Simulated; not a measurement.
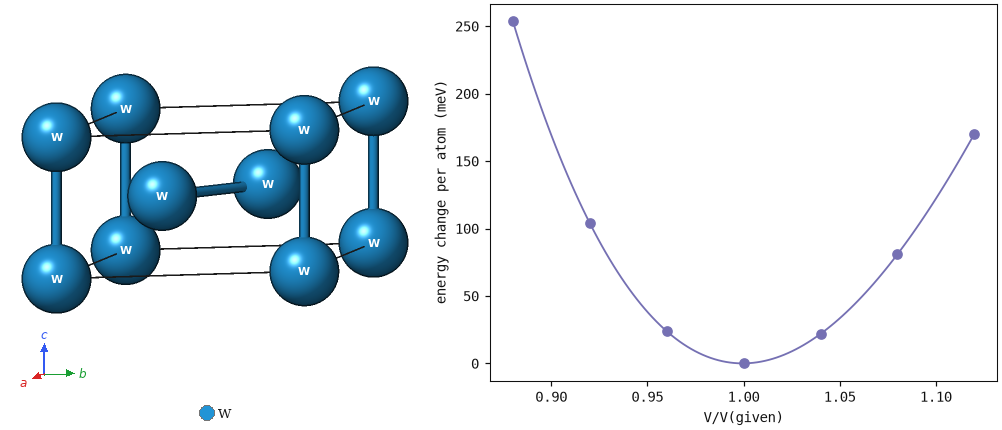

Plotted: energy change per atom against V/V(given) for W, space group P6/mmm (No. 191). The conventional cell is drawn beside the plot.

Structure:
```
W
1.0
     4.68692    0.00000    0.00000
    -2.34346    4.05899    0.00000
     0.00000    0.00000    2.60967
W
3
Direct
  0.00000 0.00000 0.00000
  0.33333 0.66667 0.50000
  0.66667 0.33333 0.50000
```

Computed with an electronic-structure code: plane-wave DFT, scalar-relativistic PAW made under PBE with cores redone for the functional, no dispersion; the given relaxed cell is scaled uniformly, energy at zero smearing counts from the unscaled cell, pressure at the given Fermi-Dirac smearing is positive in compression. Level: PBE, no spin polarisation.

| setting | value |
| --- | --- |
| wave cutoff | 420 eV |
| smearing width | 0.1 eV |
| k mesh | 9×9×14 |

V(given) is 16.55 Å³/atom.

From this curve and the settings, what does the calculation give for the pressure at the same points?

The pressure falls from 45.97 GPa at V/V(given) 0.88 to −24.55 GPa at 1.12, and changes sign near 1.00.

| V/V(given) | pressure (GPa) |
| --- | --- |
| 0.88 | 45.97 |
| 0.92 | 27.42 |
| 0.96 | 12.33 |
| 1.00 | 0.07 |
| 1.04 | −9.90 |
| 1.08 | −17.99 |
| 1.12 | −24.55 |

Time and hardware: 7 timed runs behind this (PBE equation of state; inputs of 3 atoms) took 7.7 to 17 s of wall time each (median 11 s), on one thread of Intel Xeon Platinum 8259CL (Skylake/Cascade Lake). Launch command: `dft run input.yaml --threads 1 --pin off --max-ram 3584MiB --backend cpu --events-out ev --progress --plain --runs-dir out`. The hosts were shared with other jobs. The program was a development build.
